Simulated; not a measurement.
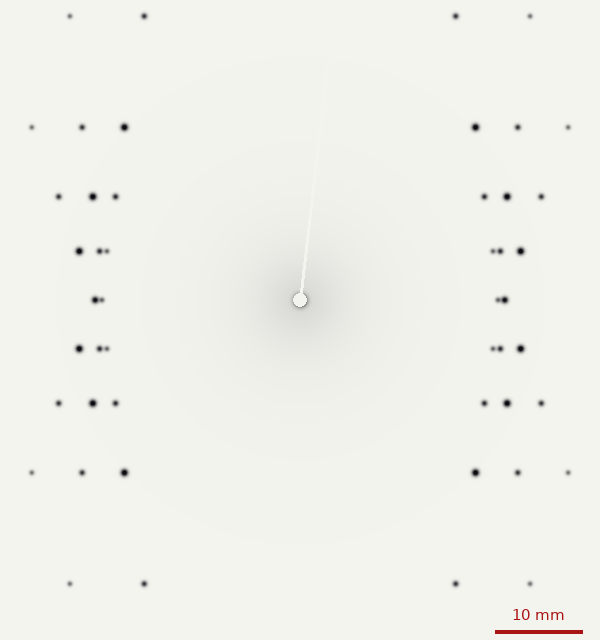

Simulated X-ray rotation photograph: Co Kα radiation (λ = 1.7902 Å), cylindrical film of radius 30.0 mm unrolled, rotation axis vertical and normal to the beam, kinematic intensities without Lorentz or polarisation factors, the film spanning ±63° about the beam; spots down to d = 1.68 Å.

Measure the layer lines and find the identity period along the axis.

The first layer line lies 5.6 mm from the equator, so tan ν = 0.187, sin ν = 0.184 and the period is λ/sin ν = 9.73 Å. Further lines follow at 11.9, 19.9, 32.6 mm.

The crystal is Pt, space group P6_3/mmc (No. 194), a = 2.79 Å, c = 9.32 Å (hexagonal axes). Structure: coordinates from a relaxation with the program, DFT, PBE, plane waves (420 eV) with PAW, scalar-relativistic; the starting structure was generated, so it need not be a known form of this composition.

About which axis was it rotated?

About [101] (or an equivalent direction), whose length in the conventional cell is 9.727 Å.

Time and hardware: the PBE relaxation behind this (4 atoms in its input) took 74 s on one thread of Intel Xeon Platinum 8259CL (Skylake/Cascade Lake). The host was shared, and the program was a development build.
